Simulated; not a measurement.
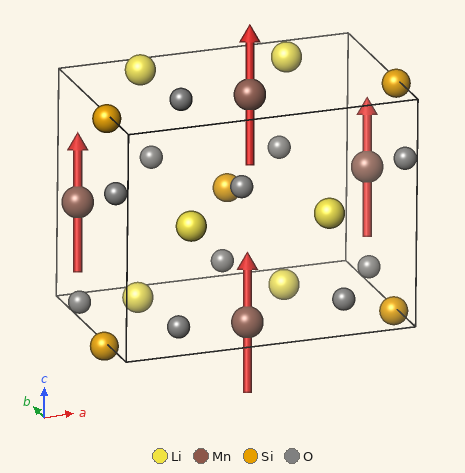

The image is a spheres-only drawing of a crystal, viewed slightly off an axis. One simulation cell is framed, with atoms on its boundary repeated. Arrows are the site magnetic moments above 0.25 μB (those induced on non-metal atoms are left out); longer means larger, and red and blue are up and down (without spin-orbit coupling the axis itself is arbitrary).

This is one of several states within 2 meV/atom of each other for Li2MnSiO4. Level of theory and settings: unnamed code, DFT, PAW plane waves, PBE, plane waves up to 420 eV, a 3×4×4 mesh of k-points, Fermi-Dirac smearing of 0.1 eV, collinear spins.

> What is the magnetic arrangement?

Ferromagnetic (within this cell). Site moments: 2 Mn +3.7 to +3.8 μB. The net spin moment of the whole cell is 10.0 μB, including what lies between the atoms and on sites without an arrow.

Note that this is a known structure type with the cell strained and the atoms shaken on purpose, and that it hasn't been relaxed. A calculation with the program used it as input.

At this level of theory the cell isn't at rest (compressed, at 8 GPa and force components up to 4.8 eV/Å), so its distances can differ from those at equilibrium, the more so the softer the solid, and its magnetic state may change on relaxation.

Run time: the run behind this (16 atoms in its input) took 21 s of wall time on 2 threads (processor not recorded). Launch command: `dft run input.yaml --threads 2 --pin off --max-ram 5120MiB --backend cpu --events-out ev --progress --plain --runs-dir out`. The program was a development build.
